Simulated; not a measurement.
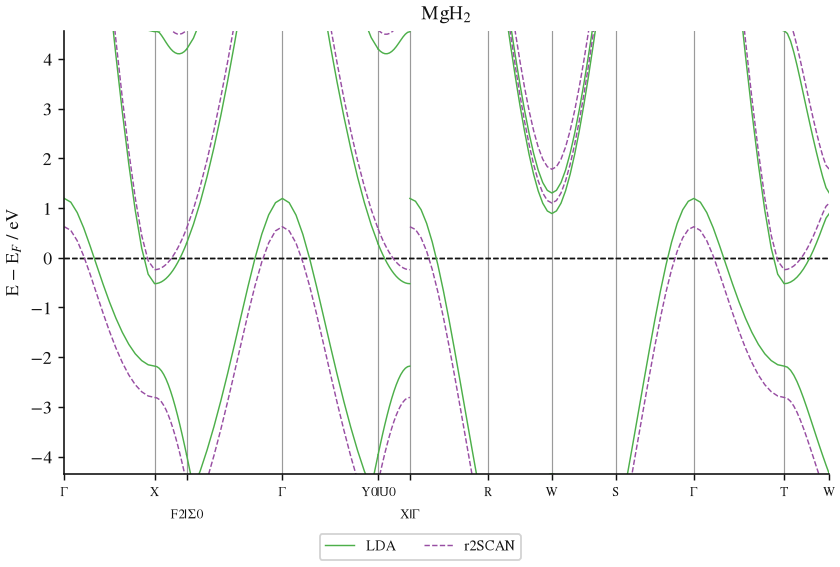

Band structures of MgH₂, space group Immm (No. 71), 3 atoms in the cell, by two methods on the same cell. Each is counted from its own Fermi level.

### What changes from one method to the other?

Both give a metal. The 2 bands that come within 1 eV of the Fermi level differ by 0.45 eV on average and by 0.63 eV at most (at X).

Settings. LDA: DFT LDA, scalar-relativistic, plane waves, PAW, no spin polarisation, 20×20×20 k mesh, 420 eV cutoff, Gaussian smearing of 0.1 eV. r2SCAN: DFT r2SCAN, scalar-relativistic, plane waves, PAW, no spin polarisation, 20×20×20 k mesh, 500 eV cutoff.

The structure is an invented one, so it need not be a known or stable phase.

Time and hardware: of two timed runs behind this (inputs of 3 atoms), the shorter took 53 s of wall time and the longer 1.9 min, on one thread of Arm Neoverse V1. The hosts were shared with other jobs. The program was a development build.
